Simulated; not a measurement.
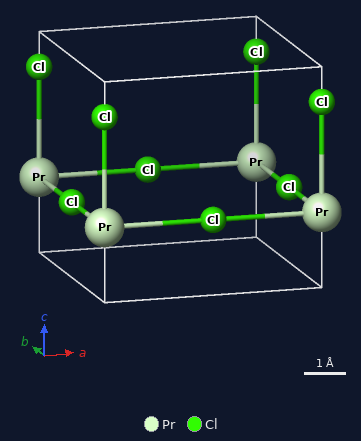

Normal modes of crystalline PrCl3 (a generated structure), at the zone centre. Style: ball-and-stick. Shown: the cell of the calculation, slightly off an axis.

These are results of DFT PBE, scalar-relativistic, plane waves, PAW; 4f electrons in the core of a trivalent norm-conserving potential, not measurements.

Input file:
```yaml
crystal:
  lattice:
    - [5.5425238227, 0.0, 0.0]
    - [0.0, 5.5425238227, 0.0]
    - [0.0, 0.0, 5.542526164]
  atoms:
    - { symbol: Pr, position: [0.0, 0.0, 0.3407383016] }
    - { symbol: Cl, position: [0.0, 0.5, 0.3407787664] }
    - { symbol: Cl, position: [0.5, 0.0, 0.3407787664] }
    - { symbol: Cl, position: [0.0, 0.0, 0.8407472758] }
basis:
  ecutwfc: 660
kpoints:
  mp_grid: { grid: [4, 4, 4] }
hamiltonian:
  xc: pbe
  pseudopotentials:
    kind: paw
    paw: { Pr: "pseudopotentials/pbe/nc/lanthanide_3plus/Pr.nc.paw" }
scf:
  occupations: { method: fixed }
output:
  eigenvalues: true
phonons:
  method: dfpt
  dielectric: true
  rigid_motions: translations
  eigenvectors: true
```

Command:
```bash
dft run input.yaml --threads 1 --pin off --max-ram 2560MiB --backend cpu --events-out ev --progress --plain --runs-dir out
```

Frequencies are those without the non-analytic (LO–TO) term.

List the optical modes.

Answer. The calculation's cell holds 4 atoms, so there are 9 optical modes, in 3 levels. The optical modes span T₂u + 2T₁u. No level is unstable.

```tsv
level	symmetry	frequency (cm⁻¹)	activity
1	T₂u	39	silent
2	T₁u	54	infrared-active
3	T₁u	210	infrared-active
```

The modes drawn as arrows (one member of each degenerate set):

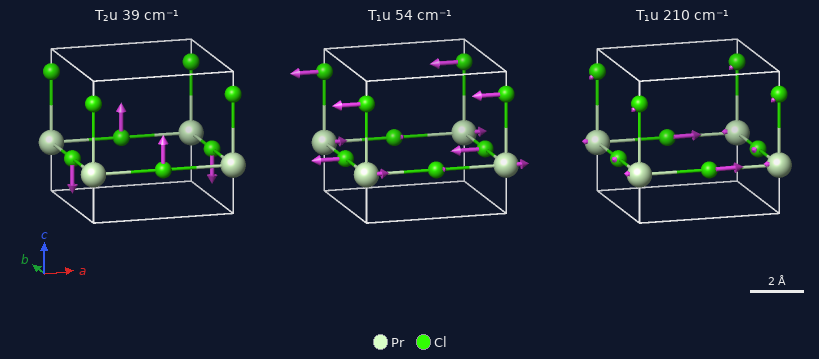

The PBE phonon run behind this took 8.6 min on one thread of Intel Xeon at 2.5 GHz (Skylake/Cascade Lake), with a peak memory of 1.4 GiB. The host was shared, and the program was a development build.
